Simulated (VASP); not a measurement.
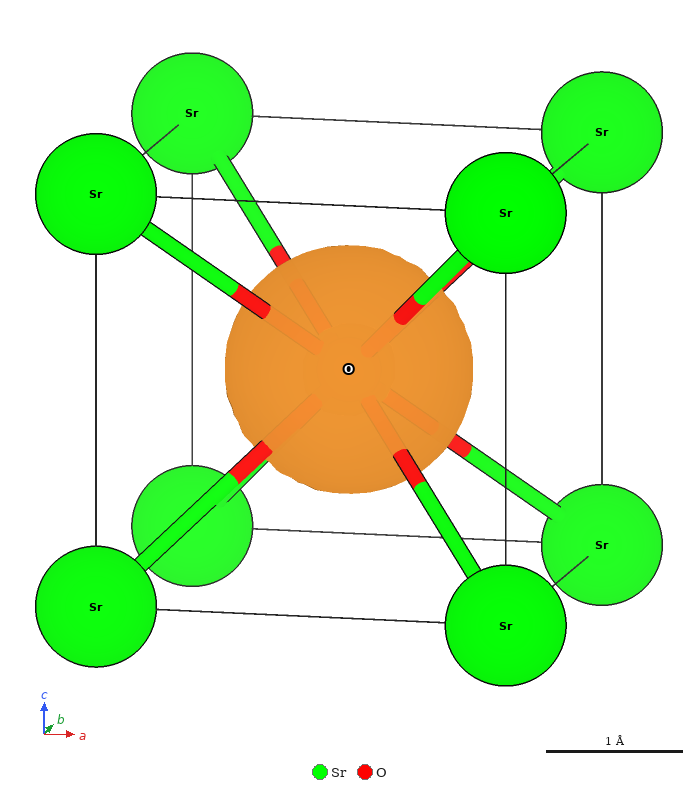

The picture shows: SrO. Isosurface of the electron localisation function at 0.7 (orange), seen slightly off an axis. Core shells and regions of very low density are left out. Sticks mark near contacts.

Space group Pm-3m; a generated structure, not necessarily the stable one; computed pressure about 4 GPa in this cell.

These are results of Kohn-Sham DFT of a periodic cell, PBE, VASP PAW PBE potentials, recommended in VASP, not measurements.

```
Sr O
1.0
     3.10287    0.00000    0.00000
     0.00000    3.10287    0.00000
     0.00000    0.00000    3.10287
Sr O
1 1
Direct
  0.00000 0.00000 0.00000
  0.50000 0.50000 0.50000
```

Question: Identify the bonds, lone pairs and shells in this picture.

Answer: The ELF exceeds this value in one region wrapped around O (its valence shell), counted in one cell of 2 atoms. Regions shared between cells count once.

Values along some short contacts:
Sr–O (2.69 Å): the ELF is about 0.10 at the midpoint; a largely ionic contact.

Question: Does the calculation make it a metal, or give it a gap?

Answer: It is gapped, with a Kohn–Sham gap of 2.7 eV on the k-point mesh, an upper bound to the gap of this method.

Run time: the PBE single point behind this (2 atoms in its input) took 4.8 s of wall time on one MPI rank of Intel Xeon Platinum 8488C (Sapphire Rapids). Launch command: `mpirun -np 1 vasp_std > vasp.out`. The host was shared, so the time is rough.
